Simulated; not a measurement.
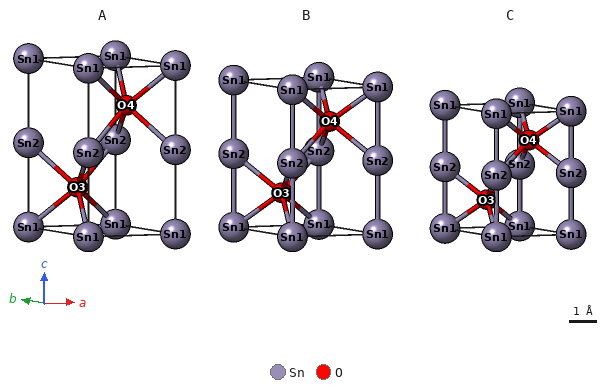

3 geometries from one relaxation of solid SnO (built on the NiAs type), in shuffled order. The picture is a ball-and-stick view of the cell of the calculation, seen from a free direction.

Level of theory: DFT, PBEsol, plane waves, PAW. (plane-wave cutoff 420 eV; k-point mesh 9 × 9 × 4; occupations fermi dirac; smearing width 0.03 eV; no spin polarisation; cell and atoms relaxed; force threshold 0.01 eV/Å; at most 120 steps)

**Order the frames from highest to lowest energy.**

C, B, A. They are steps 0, 4, 19, at +3913 meV per atom, +459 meV per atom relative to the last. The atoms keep their places relative to the cell (all moves are under 0.005 Å). The volume changes by +85.7 %, with a = b 2.892 → 3.369 Å (+16.5 %), c 4.714 → 6.448 Å (+36.8 %). Near-neighbour distances that change, for instance: Sn1–Sn2 2.357 → 3.224 Å, Sn1–O3 2.044 → 2.526 Å. Near contacts open: Sn1–Sn2 (2.36 → 3.22 Å). Bond angles that change, for instance: Sn1–O3–Sn2 70.4° → 79.3°, O3–Sn1–O4 89.9° → 96.4°, Sn1–O3–Sn1 90.1° → 83.6°. The space group stays P6_3/mmc (No. 194). The energy falls by 3913 meV per atom in 15 accepted moves (19 points after the start). All forces vanish by symmetry, so only the cell relaxes. The pressure goes from 280.71 to 0.00 GPa. At 4 points the geometry stayed and the basis and grid were re-selected for the new cell (energy shift of 281 meV per atom at most each time). Cost: 16 s on 2 threads of AMD EPYC 7R13 Processor (Zen 3) (shared host), peak memory 0.58 GiB.
